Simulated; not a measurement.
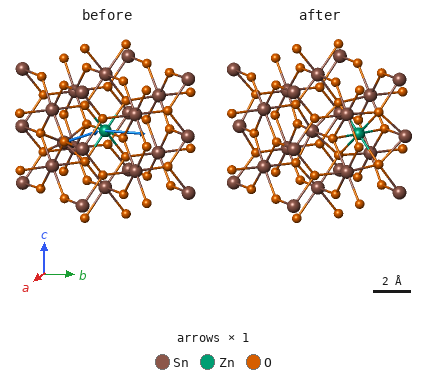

The structure of a defect cell of composition Sn₂₄ZnO₄₈ (cell charge +2) before (left) and after (right) a relaxation, at one scale. The blue arrows give the displacements, at their true length.

A ball-and-stick model of the atoms within 5.8 Å of the atom that moves most (axes of the cell of the calculation (origin shifted)), seen slightly off an axis.

Level of theory: DFT, PBEsol, PAW, plane waves. (plane-wave cutoff 420 eV; k-point mesh 1 × 1 × 1; mesh shifted by (0.25, 0.25, 0.25); no spin polarisation; atoms relaxed in a fixed cell; force threshold 0.03 eV/Å; at most 80 steps)

Summarise the run.

Answer. The Zn atom moves most: 2.31 Å along +b. Largest moves by element: Zn 2.31 Å, Sn 2.18 Å, O 0.19 Å. The cell doesn't change. Near-neighbour distances that change, for instance: O–Zn 2.096 → 4.206 Å, O–Sn 1.902 → 4.004 Å, O–Zn 4.260 → 2.196 Å, O–Zn 4.236 → 2.211 Å. New near contacts form: O–Sn (2.94 → 2.00 Å), O–Sn (3.52 → 2.15 Å), O–Sn (4.16 → 2.23 Å), O–Sn (4.17 → 2.15 Å). Near contacts open: O–Sn (1.89 → 3.27 Å), O–Sn (1.90 → 4.00 Å), O–Zn (2.04 → 3.87 Å), O–Zn (2.06 → 3.86 Å). Among the angles between lasting bonds that change: Sn–O–Sn 78.3° → 127.9°, Sn–O–Zn 132.9° → 86.5°, Sn–O–Sn 78.4° → 123.1°. After 22 geometry steps the energy has fallen by 11.167 eV per cell of the calculation. Largest force component: 10 eV/Å at the start, 0.0048 eV/Å at the end. The forces were under the threshold at step 8 (counted from 0), but the run went on from there.

Limits of the set-up: the cell is charged, on a uniform background, and energies carry no finite-size correction.

Time and hardware: the PBEsol relaxation behind this (73 atoms in its input) took 33 s of wall time on one NVIDIA GB300 GPU, with 8 threads of Arm Neoverse V2. The command was `dft run in.yaml --threads 8 --pin off --max-ram 118750MiB --runs-dir r --events-out ev --progress --plain --backend cuda --devices 0,`. The host was shared, so the time is rough. The program was a development build.
